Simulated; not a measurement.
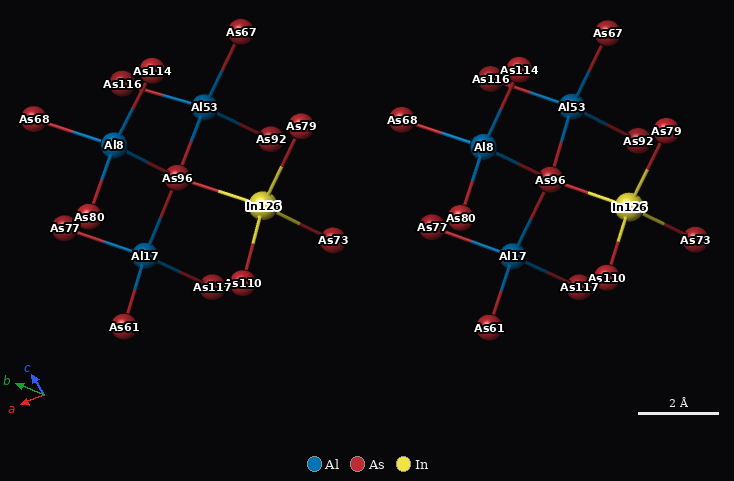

Two geometries of a crystal of Al₆₀As₆₄In₄ (a generated structure, set up in P1), drawn at one scale. One is the start of a relaxation, the other its converged end. A ball-and-stick model of the atoms within 4.2 Å of the atom that moves most (axes of the cell of the calculation (origin shifted)), seen from a free direction.

The calculation used an electronic-structure code, DFT, PBEsol, PAW, plane waves. Settings: plane-wave cutoff 420 eV; k-point mesh 1 × 1 × 1; mesh shifted by (0.5, 0.5, 0.5); no spin polarisation; cell relaxed at fixed shape; force threshold 0.03 eV/Å; at most 80 steps.

Which one is relaxed?

The left one is the relaxed one. Over 4 geometry steps the energy falls by 2.402 eV per cell of the calculation. The largest force component goes from 2 to 0.025 eV/Å. Pressure: 0.32 GPa at the start and 0.00 GPa at the end. As96 moves most: 0.18 Å along [1 1 1]. Largest moves by element: As 0.18 Å, Al 0.08 Å, In 0.06 Å. The lattice vectors keep their values. Among the contacts that change: As96–In126 2.428 → 2.594 Å, As110–In126 2.422 → 2.584 Å, As79–In126 2.456 → 2.603 Å, As73–In126 2.480 → 2.595 Å. Bond angles that change, for instance: As96–Al53–As116 110.1° → 103.2°, Al53–As96–In126 110.3° → 105.1°, As68–Al8–As96 111.5° → 107.5°. The space group stays P1 (No. 1). The run took 7.7 s on 1 × NVIDIA GB200 with 8 threads of Arm Neoverse-V2, peak memory 2.7 GiB.
